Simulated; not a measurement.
**Run report: Si, single-point calculation (part 2 of 3)**

Continued. System: Si (slab, 6 atoms in the cell). Method: DFT, PBEsol, all-electron LAPW, no spin polarisation; 10×10×1 k-mesh, Fermi–Dirac smearing of 0.05 eV. Some settings of this run were made unusual or wrong on purpose.

Geometry of the input (Å; fractional positions):
```
4.6952  0.0000  0.0000
1.5651  3.4996  0.0000
0.0000  0.0000  12.5720
Si 0.1150  0.6925  0.3579
Si 0.4876  0.0062  0.3988
Si 0.8298  0.3351  0.4485
Si 0.1702  0.6649  0.5515
Si 0.5124  0.9938  0.6012
Si -0.1150  0.3075  0.6421
```

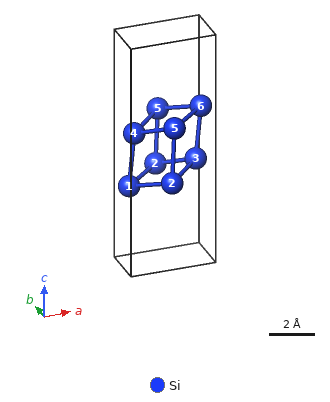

Fig. 1: The input geometry (ball-and-stick view of the cell of the calculation, with the vacuum cut short, seen slightly off an axis; atoms are numbered from 1 in the order of the input). An atom can appear more than once, as a periodic image.

Output, continued:
```
SCF iter   1: F=—  HF=-47265.136625 eV  |F-HF|=—  |Δ(HF+E_count)|=         —  Δρ=1.80e-2  dr2=2.90e0  ethr=3.99e-3  p=0.000 e·Å  D=1.74e-10 V/Å  ΔV_dip=-0.00 eV  dr2_dipole=3.08e-15  V_vac-E_F(+/−)=6.47/6.47 eV  ⟨swp⟩=2.3  Hψ=9804  notcnv=0
efield: sawtooth ramp at fractional position 0.9500 (placed from the atoms, in the widest stretch of the axis that holds none; the zero of the levels goes with the place), width 0.1000; the density the first Hamiltonian is built on has a dipole p = 0.000 e·Å; the dipole correction subtracts the counter field D = 1.71e-10 V/Å, which shifts the + side's vacuum level by -0.00 eV against the − side's; the planar-averaged density in the ramp window peaks in size at 7.2e-4 e/Å³
preconditioner: auto → LDOS  [insulator: Δε(μ)=0.125 eV  Ē_g=8.277 eV  σ=0.050 eV  W_gap=0.54  n_scr=42 (ndim 1)  ℏωp=12.7 eV  f_vac=0.462  D(μ)=1.33/eV (n_scr^D=4)  ε∞_Penn≈3.3  β=0.001 kept]
SCF iter   2: F=—  HF=-47265.134141 eV  |F-HF|=—  |Δ(HF+E_count)|=   2.48e-3  Δρ=1.80e-2  dr2=2.89e0  ethr=3.99e-3  p=-0.000 e·Å  D=-2.76e-8 V/Å  ΔV_dip=0.00 eV  dr2_dipole=1.84e-13  V_vac-E_F(+/−)=6.47/6.47 eV  ⟨swp⟩=2.0  Hψ=3839  notcnv=0
SCF iter   3: F=—  HF=-47265.131433 eV  |F-HF|=—  |Δ(HF+E_count)|=   2.71e-3  Δρ=1.80e-2  dr2=2.88e0  ethr=3.99e-3  p=-0.000 e·Å  D=-2.69e-8 V/Å  ΔV_dip=0.00 eV  dr2_dipole=1.76e-13  V_vac-E_F(+/−)=6.47/6.47 eV  ⟨swp⟩=2.0  Hψ=2706  notcnv=0
SCF iter   4: F=—  HF=-47265.128717 eV  |F-HF|=—  |Δ(HF+E_count)|=   2.72e-3  Δρ=1.79e-2  dr2=2.87e0  ethr=3.99e-3  p=-0.000 e·Å  D=-2.62e-8 V/Å  ΔV_dip=0.00 eV  dr2_dipole=1.68e-13  V_vac-E_F(+/−)=6.46/6.46 eV  ⟨swp⟩=1.4  Hψ=2590  notcnv=0
SCF iter   5: F=—  HF=-47265.126008 eV  |F-HF|=—  |Δ(HF+E_count)|=   2.71e-3  Δρ=1.79e-2  dr2=2.86e0  ethr=3.99e-3  p=-0.000 e·Å  D=-2.54e-8 V/Å  ΔV_dip=0.00 eV  dr2_dipole=1.60e-13  V_vac-E_F(+/−)=6.46/6.46 eV  ⟨swp⟩=1.1  Hψ=2577  notcnv=0
SCF iter   6: F=—  HF=-47265.123307 eV  |F-HF|=—  |Δ(HF+E_count)|=   2.70e-3  Δρ=1.79e-2  dr2=2.85e0  ethr=3.97e-3  p=-0.000 e·Å  D=-2.47e-8 V/Å  ΔV_dip=0.00 eV  dr2_dipole=1.52e-13  V_vac-E_F(+/−)=6.46/6.46 eV  ⟨swp⟩=1.4  Hψ=2591  notcnv=0
SCF iter   7: F=—  HF=-47265.120613 eV  |F-HF|=—  |Δ(HF+E_count)|=   2.69e-3  Δρ=1.79e-2  dr2=2.84e0  ethr=3.96e-3  p=-0.000 e·Å  D=-2.39e-8 V/Å  ΔV_dip=0.00 eV  dr2_dipole=1.44e-13  V_vac-E_F(+/−)=6.45/6.45 eV  ⟨swp⟩=1.8  Hψ=2622  notcnv=0
SCF iter   8: F=—  HF=-47265.117929 eV  |F-HF|=—  |Δ(HF+E_count)|=   2.68e-3  Δρ=1.78e-2  dr2=2.83e0  ethr=3.94e-3  p=-0.000 e·Å  D=-2.31e-8 V/Å  ΔV_dip=0.00 eV  dr2_dipole=1.37e-13  V_vac-E_F(+/−)=6.45/6.45 eV  ⟨swp⟩=1.9  Hψ=2642  notcnv=0
SCF iter   9: F=—  HF=-47265.115252 eV  |F-HF|=—  |Δ(HF+E_count)|=   2.68e-3  Δρ=1.78e-2  dr2=2.82e0  ethr=3.93e-3  p=-0.000 e·Å  D=-2.24e-8 V/Å  ΔV_dip=0.00 eV  dr2_dipole=1.29e-13  V_vac-E_F(+/−)=6.45/6.45 eV  ⟨swp⟩=1.7  Hψ=2614  notcnv=0
SCF iter  10: F=—  HF=-47265.112582 eV  |F-HF|=—  |Δ(HF+E_count)|=   2.67e-3  Δρ=1.78e-2  dr2=2.80e0  ethr=3.91e-3  p=-0.000 e·Å  D=-2.16e-8 V/Å  ΔV_dip=0.00 eV  dr2_dipole=1.22e-13  V_vac-E_F(+/−)=6.44/6.44 eV  ⟨swp⟩=1.7  Hψ=2605  notcnv=0
SCF iter  11: F=—  HF=-47265.109922 eV  |F-HF|=—  |Δ(HF+E_count)|=   2.66e-3  Δρ=1.77e-2  dr2=2.79e0  ethr=3.89e-3  p=-0.000 e·Å  D=-2.08e-8 V/Å  ΔV_dip=0.00 eV  dr2_dipole=1.15e-13  V_vac-E_F(+/−)=6.44/6.44 eV  ⟨swp⟩=1.7  Hψ=2613  notcnv=0
SCF iter  12: F=—  HF=-47265.107269 eV  |F-HF|=—  |Δ(HF+E_count)|=   2.65e-3  Δρ=1.77e-2  dr2=2.78e0  ethr=3.88e-3  p=-0.000 e·Å  D=-2.00e-8 V/Å  ΔV_dip=0.00 eV  dr2_dipole=1.07e-13  V_vac-E_F(+/−)=6.43/6.43 eV  ⟨swp⟩=1.8  Hψ=2615  notcnv=0
SCF iter  13: F=—  HF=-47265.104626 eV  |F-HF|=—  |Δ(HF+E_count)|=   2.64e-3  Δρ=1.77e-2  dr2=2.77e0  ethr=3.86e-3  p=-0.000 e·Å  D=-1.91e-8 V/Å  ΔV_dip=0.00 eV  dr2_dipole=1.00e-13  V_vac-E_F(+/−)=6.43/6.43 eV  ⟨swp⟩=1.8  Hψ=2622  notcnv=0
SCF iter  14: F=—  HF=-47265.101990 eV  |F-HF|=—  |Δ(HF+E_count)|=   2.64e-3  Δρ=1.77e-2  dr2=2.76e0  ethr=3.85e-3  p=-0.000 e·Å  D=-1.83e-8 V/Å  ΔV_dip=0.00 eV  dr2_dipole=9.32e-14  V_vac-E_F(+/−)=6.43/6.43 eV  ⟨swp⟩=1.9  Hψ=2630  notcnv=0
SCF iter  15: F=—  HF=-47265.099364 eV  |F-HF|=—  |Δ(HF+E_count)|=   2.63e-3  Δρ=1.76e-2  dr2=2.75e0  ethr=3.83e-3  p=-0.000 e·Å  D=-1.74e-8 V/Å  ΔV_dip=0.00 eV  dr2_dipole=8.62e-14  V_vac-E_F(+/−)=6.42/6.42 eV  ⟨swp⟩=1.8  Hψ=2639  notcnv=0
SCF iter  16: F=—  HF=-47265.096746 eV  |F-HF|=—  |Δ(HF+E_count)|=   2.62e-3  Δρ=1.76e-2  dr2=2.74e0  ethr=3.81e-3  p=-0.000 e·Å  D=-1.65e-8 V/Å  ΔV_dip=0.00 eV  dr2_dipole=7.94e-14  V_vac-E_F(+/−)=6.42/6.42 eV  ⟨swp⟩=1.9  Hψ=2625  notcnv=0
SCF iter  17: F=—  HF=-47265.094137 eV  |F-HF|=—  |Δ(HF+E_count)|=   2.61e-3  Δρ=1.76e-2  dr2=2.72e0  ethr=3.80e-3  p=-0.000 e·Å  D=-1.56e-8 V/Å  ΔV_dip=0.00 eV  dr2_dipole=7.27e-14  V_vac-E_F(+/−)=6.42/6.42 eV  ⟨swp⟩=1.9  Hψ=2621  notcnv=0
SCF iter  18: F=—  HF=-47265.091535 eV  |F-HF|=—  |Δ(HF+E_count)|=   2.60e-3  Δρ=1.76e-2  dr2=2.71e0  ethr=3.78e-3  p=-0.000 e·Å  D=-1.47e-8 V/Å  ΔV_dip=0.00 eV  dr2_dipole=6.60e-14  V_vac-E_F(+/−)=6.41/6.41 eV  ⟨swp⟩=1.9  Hψ=2622  notcnv=0
SCF iter  19: F=—  HF=-47265.088943 eV  |F-HF|=—  |Δ(HF+E_count)|=   2.59e-3  Δρ=1.75e-2  dr2=2.70e0  ethr=3.77e-3  p=-0.000 e·Å  D=-1.37e-8 V/Å  ΔV_dip=0.00 eV  dr2_dipole=5.95e-14  V_vac-E_F(+/−)=6.41/6.41 eV  ⟨swp⟩=1.9  Hψ=2631  notcnv=0
SCF iter  20: F=—  HF=-47265.086360 eV  |F-HF|=—  |Δ(HF+E_count)|=   2.58e-3  Δρ=1.75e-2  dr2=2.69e0  ethr=3.75e-3  p=-0.000 e·Å  D=-1.27e-8 V/Å  ΔV_dip=0.00 eV  dr2_dipole=5.30e-14  V_vac-E_F(+/−)=6.41/6.41 eV  ⟨swp⟩=1.7  Hψ=2615  notcnv=0
SCF iter  21: F=—  HF=-47265.083785 eV  |F-HF|=—  |Δ(HF+E_count)|=   2.58e-3  Δρ=1.75e-2  dr2=2.68e0  ethr=3.74e-3  p=-0.000 e·Å  D=-1.16e-8 V/Å  ΔV_dip=0.00 eV  dr2_dipole=4.66e-14  V_vac-E_F(+/−)=6.40/6.40 eV  ⟨swp⟩=1.7  Hψ=2621  notcnv=0
SCF iter  22: F=—  HF=-47265.081219 eV  |F-HF|=—  |Δ(HF+E_count)|=   2.57e-3  Δρ=1.74e-2  dr2=2.67e0  ethr=3.72e-3  p=-0.000 e·Å  D=-1.05e-8 V/Å  ΔV_dip=0.00 eV  dr2_dipole=4.03e-14  V_vac-E_F(+/−)=6.40/6.40 eV  ⟨swp⟩=1.8  Hψ=2624  notcnv=0
SCF iter  23: F=—  HF=-47265.078662 eV  |F-HF|=—  |Δ(HF+E_count)|=   2.56e-3  Δρ=1.74e-2  dr2=2.66e0  ethr=3.71e-3  p=-0.000 e·Å  D=-9.30e-9 V/Å  ΔV_dip=0.00 eV  dr2_dipole=3.47e-14  V_vac-E_F(+/−)=6.40/6.40 eV  ⟨swp⟩=1.9  Hψ=2632  notcnv=0
SCF iter  24: F=—  HF=-47265.076114 eV  |F-HF|=—  |Δ(HF+E_count)|=   2.55e-3  Δρ=1.74e-2  dr2=2.65e0  ethr=3.69e-3  p=-0.000 e·Å  D=-8.00e-9 V/Å  ΔV_dip=0.00 eV  dr2_dipole=2.82e-14  V_vac-E_F(+/−)=6.39/6.39 eV  ⟨swp⟩=1.8  Hψ=2617  notcnv=0
SCF iter  25: F=—  HF=-47265.073575 eV  |F-HF|=—  |Δ(HF+E_count)|=   2.54e-3  Δρ=1.74e-2  dr2=2.64e0  ethr=3.68e-3  p=-0.000 e·Å  D=-6.58e-9 V/Å  ΔV_dip=0.00 eV  dr2_dipole=2.20e-14  V_vac-E_F(+/−)=6.39/6.39 eV  ⟨swp⟩=1.7  Hψ=2611  notcnv=0
SCF iter  26: F=—  HF=-47265.071045 eV  |F-HF|=—  |Δ(HF+E_count)|=   2.53e-3  Δρ=1.73e-2  dr2=2.62e0  ethr=3.66e-3  p=-0.000 e·Å  D=-5.00e-9 V/Å  ΔV_dip=0.00 eV  dr2_dipole=1.62e-14  V_vac-E_F(+/−)=6.39/6.39 eV  ⟨swp⟩=1.9  Hψ=2626  notcnv=0
SCF iter  27: F=—  HF=-47265.068524 eV  |F-HF|=—  |Δ(HF+E_count)|=   2.52e-3  Δρ=1.73e-2  dr2=2.61e0  ethr=3.65e-3  p=-0.000 e·Å  D=-3.18e-9 V/Å  ΔV_dip=0.00 eV  dr2_dipole=1.05e-14  V_vac-E_F(+/−)=6.38/6.38 eV  ⟨swp⟩=1.9  Hψ=2626  notcnv=0
SCF iter  28: F=—  HF=-47265.066012 eV  |F-HF|=—  |Δ(HF+E_count)|=   2.51e-3  Δρ=1.73e-2  dr2=2.60e0  ethr=3.63e-3  p=-0.000 e·Å  D=-9.80e-10 V/Å  ΔV_dip=0.00 eV  dr2_dipole=5.19e-15  V_vac-E_F(+/−)=6.38/6.38 eV  ⟨swp⟩=1.8  Hψ=2627  notcnv=0
SCF iter  29: F=—  HF=-47265.063509 eV  |F-HF|=—  |Δ(HF+E_count)|=   2.50e-3  Δρ=1.72e-2  dr2=2.59e0  ethr=3.62e-3  p=0.000 e·Å  D=1.98e-9 V/Å  ΔV_dip=-0.00 eV  dr2_dipole=1.05e-15  V_vac-E_F(+/−)=6.38/6.38 eV  ⟨swp⟩=1.8  Hψ=2621  notcnv=0
SCF iter  30: F=—  HF=-47265.061015 eV  |F-HF|=—  |Δ(HF+E_count)|=   2.49e-3  Δρ=1.72e-2  dr2=2.58e0  ethr=3.60e-3  p=-0.000 e·Å  D=-1.67e-8 V/Å  ΔV_dip=0.00 eV  dr2_dipole=8.07e-14  V_vac-E_F(+/−)=6.37/6.37 eV  ⟨swp⟩=1.8  Hψ=2617  notcnv=0
SCF iter  31: F=—  HF=-47265.058535 eV  |F-HF|=—  |Δ(HF+E_count)|=   2.48e-3  Δρ=1.72e-2  dr2=2.57e0  ethr=1.39e-6  p=-0.000 e·Å  D=-1.58e-8 V/Å  ΔV_dip=0.00 eV  dr2_dipole=7.42e-14  V_vac-E_F(+/−)=6.37/6.37 eV  ⟨swp⟩=2.0  Hψ=3708  notcnv=0
Mixer restart at iter 31: flushing history
iteration 31: the SCF's residuals had fallen too slowly under its mixing. It goes on by minimising its free energy, and can end on another state than longer mixing would; under `scf.algorithm: density_mixing` no SCF does so, but by `scf.convergence.dm_fallback`
SCF iter  32: F=—  HF=-47264.512664 eV  |F-HF|=—  |Δ(HF+E_count)|=   5.46e-1  Δρ=4.82e-3  dr2=3.50e-1  ethr=1.39e-6  p=0.001 e·Å  D=7.38e-4 V/Å  ΔV_dip=-0.01 eV  dr2_dipole=1.04e-4  V_vac-E_F(+/−)=3.87/3.88 eV  ⟨swp⟩=5.7  Hψ=6176  notcnv=0
SCF iter  33: F=—  HF=-47264.456593 eV  |F-HF|=—  |Δ(HF+E_count)|=   5.61e-2  Δρ=2.86e-3  dr2=2.27e-1  ethr=1.39e-6  p=0.031 e·Å  D=2.75e-2 V/Å  ΔV_dip=-0.35 eV  dr2_dipole=1.39e-1  V_vac-E_F(+/−)=4.35/4.70 eV  ⟨swp⟩=4.3  Hψ=4949  notcnv=0
SCF iter  34: F=—  HF=-47264.432230 eV  |F-HF|=—  |Δ(HF+E_count)|=         —  Δρ=4.07e-4  dr2=2.43e-3  ethr=1.39e-6  p=0.001 e·Å  D=9.16e-4 V/Å  ΔV_dip=-0.01 eV  dr2_dipole=8.05e-5  V_vac-E_F(+/−)=4.50/4.51 eV  ⟨swp⟩=3.1  Hψ=4393  notcnv=0
the basis was enlarged: its passes take 715.5 KiB over the memory plan, 2 of 2 planned eigensolver slots
iter 35 solved again at ethr=5.61e-8 eV; its pass at ethr=1.39e-6 eV (dr2=4.04e-5 eV) is discarded
SCF iter  35: F=—  HF=-47264.431741 eV  |F-HF|=—  |Δ(HF+E_count)|=   4.90e-4  Δρ=6.88e-5  dr2=4.05e-5  ethr=5.61e-8  p=0.000 e·Å  D=2.04e-4 V/Å  ΔV_dip=-0.00 eV  dr2_dipole=8.77e-6  V_vac-E_F(+/−)=4.47/4.47 eV  ⟨swp⟩=2.0  Hψ=6795  notcnv=0
SCF iter  36: F=—  HF=-47264.431729 eV  |F-HF|=—  |Δ(HF+E_count)|=   1.18e-5  Δρ=3.89e-6  dr2=6.95e-8  ethr=5.61e-8  p=0.000 e·Å  D=1.62e-5 V/Å  ΔV_dip=-0.00 eV  dr2_dipole=6.24e-9  V_vac-E_F(+/−)=4.47/4.47 eV  ⟨swp⟩=2.6  Hψ=3739  notcnv=0
SCF iter  37: F=-47264.431729 eV  HF=-47264.431729 eV  |F-HF|=4.80e-10  |Δ(HF+E_count)|=   4.74e-8  Δρ=2.14e-7  dr2=2.29e-10  ethr=9.66e-11  p=-0.000 e·Å  D=-2.98e-7 V/Å  ΔV_dip=0.00 eV  dr2_dipole=1.52e-11  V_vac-E_F(+/−)=4.47/4.47 eV  ⟨swp⟩=3.0  Hψ=3947  notcnv=0
SCF iter  38: F=-47264.431729 eV  HF=-47264.431729 eV  |F-HF|=4.07e-10  |Δ(HF+E_count)|=  1.60e-10  Δρ=2.10e-7  dr2=2.19e-10  ethr=4.82e-12 (applied; sched 1.00e-12)  p=-0.000 e·Å  D=-2.73e-7 V/Å  ΔV_dip=0.00 eV  dr2_dipole=1.33e-11  V_vac-E_F(+/−)=4.47/4.47 eV  ⟨swp⟩=4.0  Hψ=4981  notcnv=0
WARN: efield: at this solve's end the planar-averaged density reaches 3.27e-4 e/Å³ inside the ramp window [0.8705, 0.1295] (bound 1e-5 e/Å³); the window's nearer edge stands 2.87 Å from this solve's nearest atom along the axis. Its work functions, free energy, forces, stress, dipole, levels and responses can be off, and this figure does not tell by how much. The cell may have no vacuum along `efield.axis`. A short vacuum, a low `basis.ecutwfc` or `basis.ecutrho_ratio` and negative occupations (`scf.occupations.method`) can put density there. See the manual's quickstart, § The vacuum guard
SCF 1 converged in 38 iterations: F = -47264.431729 eV  dr2 = 2.19e-10
```

Cost: of two timed runs behind this (inputs of 6 atoms), the shorter took 25 s of wall time and the longer 1.9 min, on 2 threads of Intel Xeon Platinum 8488C (Sapphire Rapids). Launch command: `dft run input.yaml --threads 2 --pin off --max-ram 4096MiB --backend cpu --events-out ev --progress --plain --runs-dir out`. The hosts were shared with other jobs. The program was a development build.
